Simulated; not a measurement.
# Polarity and tunnelling in Mg/AlN/TaN, part 5 of 7

Both polarities of the barrier in Mg/AlN/TaN, relaxed and compared. The lower electrode is Mg hcp(0001), the upper one TaN rock salt(111); the barrier is AlN zinc blende(111) (whole bilayers). In the first transport cell, after relaxation, the nearest pair of electrode and barrier is Mg–N at 2.44 Å, at a slant, at the lower face and Ta–Al at 3.14 Å, at a slant, at the upper one. All share a net of side 3.151 Å, which strains the lower electrode by -1.2 %, the upper one by +0.8 % and the barrier by +1.3 %, against typed lattice constants near PBE's. The first steps treat the bulk electrodes alone.

PBE DFT, plane waves, PAW files (the session's first sound run).

So far, transmission at the Fermi level (a spin, zone mean): step 5 (transmission over a wide range of energy, polarity N face on the lower …) 0.0123; step 6 (conductance on a fine mesh, polarity N face on the lower electrode, gap between …) 0.0286.

### Step 7. Relaxation, box 39.5 Å, polarity Al face on the lower electrode

This step: PBE DFT, plane waves, PAW files.

System of this step: Mg/AlN/TaN. The cell holds 16 atoms: 4 Mg, 4 Al, 6 N and 2 Ta. Its edges and angles: a = 3.151 Å, b = 3.151 Å, c = 39.450 Å, α = 90.0°, β = 90.0°, γ = 120.0°. Vacuum lies along c.

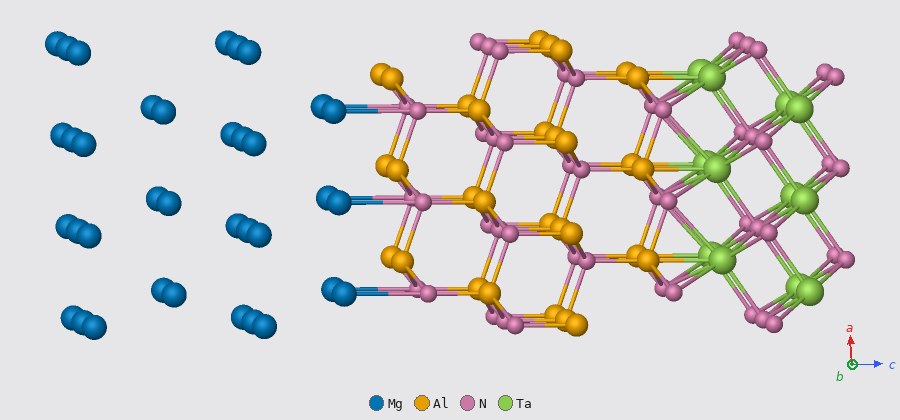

The cell of this step (magnesium blue, aluminium orange, nitrogen pink, tantalum green). 3×2×1 cells are drawn. Some periodic images of atoms are drawn too.

The new interface needs a relaxation of its own, since bond lengths at the faces set the dipole and the overlap. A short slab in vacuum serves: only the barrier and the layers next to it are taken over, and later cells can add or drop layers in the barrier's middle. The dipole correction removes the field that unlike faces would set up across the vacuum.

input.yaml

```yaml
crystal:
  lattice:
    - [3.151, 0.0, 0.0]
    - [-1.5755, 2.7288460473, 0.0]
    - [0.0, 0.0, 39.4500293001]
  atoms:
    - { symbol: Mg, position: [0.0, 0.0, 0.2027881891] }
    - { symbol: Mg, position: [0.33333333, 0.66666667, 0.2691305477] }
    - { symbol: Mg, position: [0.0, 0.0, 0.3354729064] }
    - { symbol: Mg, position: [0.33333333, 0.66666667, 0.4018152651] }
    - { symbol: Al, position: [0.66666667, 0.33333333, 0.4513539573] }
    - { symbol: "N", position: [0.33333333, 0.66666667, 0.4673085304] }
    - { symbol: Al, position: [0.33333333, 0.66666667, 0.5151722497] }
    - { symbol: "N", position: [0.0, 0.0, 0.5311268228] }
    - { symbol: Al, position: [0.0, 0.0, 0.5789905421] }
    - { symbol: "N", position: [0.66666667, 0.33333333, 0.5949451152] }
    - { symbol: Al, position: [0.66666667, 0.33333333, 0.6428088345] }
    - { symbol: "N", position: [0.33333333, 0.66666667, 0.6587634076] }
    - { symbol: Ta, position: [0.66666667, 0.33333333, 0.7007379885] }
    - { symbol: "N", position: [0.0, 0.0, 0.7328959293] }
    - { symbol: Ta, position: [0.33333333, 0.66666667, 0.7650538701] }
    - { symbol: "N", position: [0.66666667, 0.33333333, 0.7972118109] }
kpoints:
  mp_grid: { grid: [8, 8, 1] }
scf:
  occupations: { method: fermi_dirac, width: 0.1 }
  max_iter: 150
hamiltonian:
  xc: pbe
efield:
  axis: 3
  dipole_correction: true
relax:
  f_tol: 0.04
  max_steps: 90
output:
  forces: true
```

The run is started by

```sh
dft run input.yaml --threads 4 --pin off --max-ram 10240MiB --backend cpu --events-out ev --progress --plain --runs-dir out
```

Numbers of over 12 decimals in the logs are rounded to 6 here.

The program printed:

```text
[...]
Crystal: 16 atoms, lattice volume = 339.215 Å³
Basis set: ecut = 420 eV, 6551 PW (Γ), exchange–correlation on 48×48×540 points (8 copies of the dense FFT grid, shifted against one another)
Bands: 70, of which v1, the nominal top of the filled ones, is band 54 counted from 1 (53 counted from 0)
Symmetry: 6 space group operations
[...]
k-points: 10 of 64 (time reversal used)
[...]
SCF iter   1: F=—  HF=-32022.685468 eV  |F-HF|=—  |Δ(HF+E_count)|=         —  Δρ=6.35e-3  dr2=3.74e0  ethr=1.77e-3  p=-0.135 e·Å  D=-7.18e-2 V/Å  ΔV_dip=2.83 eV  dr2_dipole=2.97e-1  V_vac-E_F(+/−)=6.54/3.71 eV  ⟨swp⟩=13.6  Hψ=4274  notcnv=0  defer=8
[...]
SCF iter   7: F=-32022.539478 eV  HF=-32022.539522 eV  |F-HF|=4.41e-5  |Δ(HF+E_count)|=   1.41e-5  Δρ=5.67e-5  dr2=3.69e-5  ethr=3.70e-8  p=-0.173 e·Å  D=-9.22e-2 V/Å  ΔV_dip=3.64 eV  dr2_dipole=1.44e-5  V_vac-E_F(+/−)=7.45/3.81 eV  ⟨swp⟩=5.0  Hψ=3097  notcnv=0
[...]
SCF 1 converged in 7 iterations: F = -32022.539478 eV  dr2 = 3.69e-5
[...]
relax step   1: F+E_penalty+E_count = -32022.53947779 eV  Δ(F+E_penalty+E_count) = +0.000e0 eV  max|allowed force component| = 5.101e0 eV/Å  Δτ_max = 0.0000 Å  (7 SCF iters, dr2 threshold 4.00e-5 eV, accepted)
[...]
SCF iter   6: F=-32024.272270 eV  HF=-32024.272288 eV  |F-HF|=1.81e-5  |Δ(HF+E_count)|=   1.68e-5  Δρ=7.24e-5  dr2=2.39e-5  ethr=9.26e-8  p=-0.110 e·Å  D=-5.88e-2 V/Å  ΔV_dip=2.32 eV  dr2_dipole=7.60e-6  V_vac-E_F(+/−)=6.12/3.81 eV  ⟨swp⟩=3.8  Hψ=2775  notcnv=0
SCF 2 converged in 6 iterations: F = -32024.272270 eV  dr2 = 2.39e-5
relax step   2: F+E_penalty+E_count = -32024.27227022 eV  Δ(F+E_penalty+E_count) = -1.733e0 eV  max|allowed force component| = 1.535e0 eV/Å  Δτ_max = 0.1947 Å  (6 SCF iters, dr2 threshold 1.00e-4 eV, accepted)
[...]
SCF iter   6: F=-32024.583706 eV  HF=-32024.583718 eV  |F-HF|=1.14e-5  |Δ(HF+E_count)|=   1.23e-6  Δρ=4.69e-5  dr2=1.43e-5  ethr=9.26e-8  p=-0.093 e·Å  D=-4.96e-2 V/Å  ΔV_dip=1.96 eV  dr2_dipole=2.05e-6  V_vac-E_F(+/−)=5.76/3.80 eV  ⟨swp⟩=3.6  Hψ=2625  notcnv=0
SCF 3 converged in 6 iterations: F = -32024.583706 eV  dr2 = 1.43e-5
[...]
relax step   3: F+E_penalty+E_count = -32024.58370641 eV  Δ(F+E_penalty+E_count) = -3.114e-1 eV  max|allowed force component| = 2.897e-1 eV/Å  Δτ_max = 0.1948 Å  (6 SCF iters, dr2 threshold 1.00e-4 eV, accepted)
[...]
relax step   4: F+E_penalty+E_count = -32024.70243463 eV  Δ(F+E_penalty+E_count) = -1.187e-1 eV  max|allowed force component| = 1.129e-1 eV/Å  Δτ_max = 0.1915 Å  (7 SCF iters, dr2 threshold 5.24e-6 eV, accepted)
[...]
relax step   5: F+E_penalty+E_count = -32024.74017303 eV  Δ(F+E_penalty+E_count) = -3.774e-2 eV  max|allowed force component| = 4.734e-2 eV/Å  Δτ_max = 0.1969 Å  (9 SCF iters, accepted)
[...]
relax step   6: F+E_penalty+E_count = -32024.74235874 eV  Δ(F+E_penalty+E_count) = -2.186e-3 eV  max|allowed force component| = 4.073e-2 eV/Å  Δτ_max = 0.0675 Å  (8 SCF iters, accepted)
SCF iter   1: F=—  HF=-32024.742606 eV  |F-HF|=—  |Δ(HF+E_count)|=         —  Δρ=3.28e-4  dr2=4.91e-3  ethr=3.45e-6  p=-0.100 e·Å  D=-5.35e-2 V/Å  ΔV_dip=2.11 eV  dr2_dipole=5.21e-3  V_vac-E_F(+/−)=5.78/3.67 eV  ⟨swp⟩=3.1  Hψ=1341  notcnv=0  defer=20
[...]
SCF iter   6: F=-32024.742469 eV  HF=-32024.742469 eV  |F-HF|=3.60e-9  |Δ(HF+E_count)|=   8.07e-8  Δρ=2.20e-6  dr2=3.32e-8  ethr=9.26e-11  p=-0.099 e·Å  D=-5.30e-2 V/Å  ΔV_dip=2.09 eV  dr2_dipole=2.12e-9  V_vac-E_F(+/−)=5.77/3.68 eV  ⟨swp⟩=5.0  Hψ=2467  notcnv=0
[...]
SCF 7 converged in 6 iterations: F = -32024.742469 eV  dr2 = 3.32e-8
relax step   7: F+E_penalty+E_count = -32024.74246872 eV  Δ(F+E_penalty+E_count) = -1.100e-4 eV  max|allowed force component| = 1.666e-2 eV/Å  Δτ_max = 0.0060 Å  (6 SCF iters, accepted)
SCF converged after 6 iterations
Free energy (F): -32024.742469 eV
[...]
Internal energy: -32024.624133 eV  (E = F + TS)
E sigma→0 (E₀):  -32024.683301 eV
Entropy (-TS):   -0.118335 eV (-7.396 meV/atom)
Fermi energy:    5.008535 eV
Dipole field:    D = -0.053002 V/Å  (p = -0.099358 e·Å, saw-weighted, corrected)
Work function:   Φ+ = 5.7682 eV   Φ− = 3.6771 eV
[...]
--- Forces (eV/Å), atoms counted from 1 ---
  atom   1  Mg    -0.00000000    -0.00000000    -0.00030291
  atom   2  Mg     0.00000000     0.00000000     0.00180734
  atom   3  Mg    -0.00000000    -0.00000000     0.00028816
  atom   4  Mg     0.00000000     0.00000000    -0.00007503
  atom   5  Al    -0.00000000    -0.00000000     0.00383172
  atom   6  N      0.00000000     0.00000000    -0.00955209
  atom   7  Al    -0.00000000    -0.00000000     0.00967030
  atom   8  N      0.00000000     0.00000000    -0.01017732
  atom   9  Al    -0.00000000    -0.00000000     0.00896960
  atom  10  N      0.00000000     0.00000000    -0.00937108
  atom  11  Al    -0.00000000    -0.00000000     0.00827129
  atom  12  N      0.00000000     0.00000000    -0.00736984
  atom  13  Ta     0.00000000     0.00000000     0.01665847
  atom  14  N     -0.00000000    -0.00000000     0.00493711
  atom  15  Ta     0.00000000     0.00000000    -0.01436567
  atom  16  N      0.00000000     0.00000000    -0.00325114
  max |Σ_I F_I| component: 3.11e-5 eV/Å
--- Relaxed structure (7 steps of the walk, 7 accepted, 0 SCFs on fresh bases) ---
  F+E_penalty+E_count = -32024.74246872 eV   max|allowed force component| = 1.666e-2 eV/Å
  atoms:
    - { symbol: Mg, position: [-4.059983637411522e-17, -1.619075245968311e-17, 0.190043] }
    - { symbol: Mg, position: [0.333333, 0.666667, 0.256253] }
[...]
- { symbol: Mg, position: [0.333333, 0.666667, 0.388194] }
    - { symbol: Al, position: [0.666667, 0.333333, 0.451221] }
    - { symbol: N, position: [0.333333, 0.666667, 0.468428] }
    - { symbol: Al, position: [0.333333, 0.666667, 0.516410] }
    - { symbol: N, position: [-3.3937237706680775e-17, -1.619075245968311e-17, 0.532761] }
[...]
- { symbol: N, position: [0.666667, 0.333333, 0.596907] }
    - { symbol: Al, position: [0.666667, 0.333333, 0.644700] }
    - { symbol: N, position: [0.333333, 0.666667, 0.664240] }
    - { symbol: Ta, position: [0.666667, 0.333333, 0.712288] }
    - { symbol: N, position: [-2.964447695794441e-17, -1.6190752459683175e-17, 0.743795] }
    - { symbol: Ta, position: [0.333333, 0.666667, 0.777552] }
    - { symbol: N, position: [0.666667, 0.333333, 0.800289] }
```

It took 35 s on 4 threads of Arm Neoverse V1, shared host; peak memory 0.88 GiB; 2.3 min of CPU time.

The steps of the relaxation:

```csv
step,energy less that of the first step (eV),largest force component (eV/Å)
1,0.0000,5.1011
2,-1.7328,1.5355
3,-2.0442,0.2897
4,-2.1630,0.1129
5,-2.2007,0.0473
6,-2.2029,0.0407
7,-2.2030,0.0167
```

The run keeps the 6 symmetry operations that it works with, so distortions that break them were not tested.

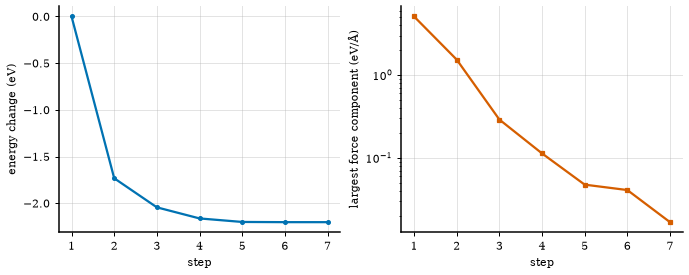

Energy and largest force along the relaxation.

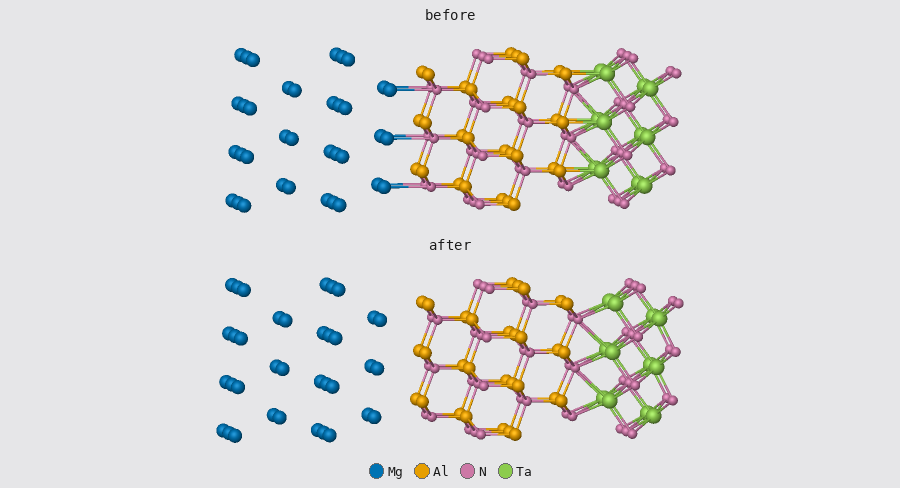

The structure before and after the relaxation, drawn at the same scale.

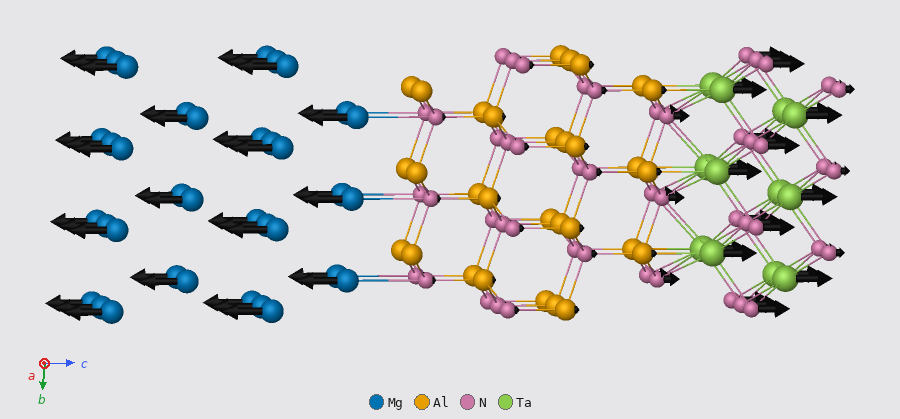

Displacements in the relaxation, exaggerated; the longest in the cell stands for 0.54 Å. 2×3×1 cells are drawn. Some periodic images of atoms are drawn too.

The atoms that moved most (Å):

```csv
atom,dx,dy,dz,length
Mg3,0.000,0.000,-0.538,0.538
Mg4,0.000,0.000,-0.537,0.537
Mg2,0.000,0.000,-0.508,0.508
Mg1,0.000,0.000,-0.503,0.503
Ta15,0.000,0.000,0.493,0.493
Ta13,0.000,0.000,0.456,0.456
N14,0.000,0.000,0.430,0.430
N12,0.000,0.000,0.216,0.216
```

Numbers from this step:

```yaml
free_energy: -32024.7425 eV
fermi_energy: 5.009 eV
```

The largest force component on a free atom ends at 0.017 eV/Å. At one or more of this run's solves the program warned of density in the dipole ramp over its bound, where dipole, forces and levels can be off.

[end of part 5 of 7]

[Logs are printed without paths, hosts, clocks, repeated set-up lines and the standing remarks that a program may print on its own settings, such as how far it seeks lower states.]

[Hosts, paths, dates, database ids (printed as entryN), source tags and the programs' standing remarks are cut or masked in the printed files.]
